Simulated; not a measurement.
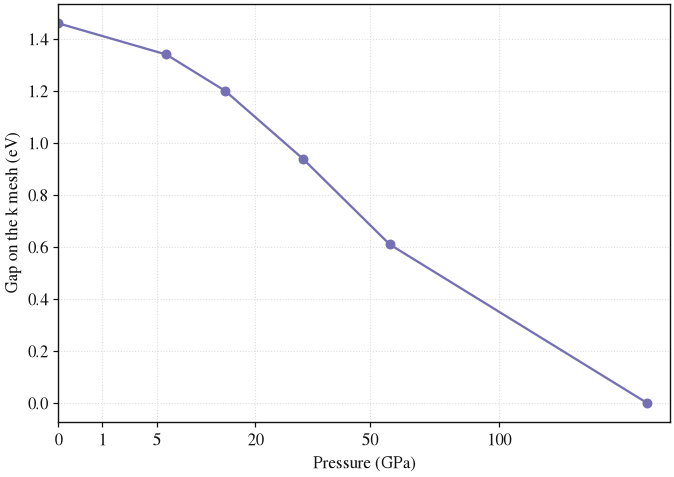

Smallest gap on the k mesh (the pressure axis goes as the square root).

System: zincblende GaP, space group F-43m (No. 216), 2 atoms in the primitive cell; at the first point, cubic a = 5.438 Å, relaxed at zero pressure beforehand. The cell is squeezed uniformly and kept in this structure, whether or not it stays the stable one. PBEsol, all-electron LAPW, no spin polarisation, no spin-orbit coupling, 12×12×12 k mesh.

> How does the gap change along the series?

The gap falls from 1.46 eV at 0 GPa to 0.61 eV at 57 GPa and closes on the mesh between 57 GPa and 179 GPa.

```
pressure  gap (eV)  V/V0
   0 GPa      1.46  1.00
   6 GPa      1.34  0.94
  14 GPa      1.20  0.88
  31 GPa      0.94  0.80
  57 GPa      0.61  0.72
 179 GPa      none  0.55
```

Measured GaP has its conduction bottom near X; the order of its valleys hangs on the functional and the volume. LDA, GGA and most meta-GGA functionals understate gaps.

Time and hardware: 6 timed runs behind this (inputs of 2 atoms) needed 29 to 38 s of wall time each (median 31 s), on one thread of Arm Neoverse V1. The hosts were shared with other jobs. The program was a development build.
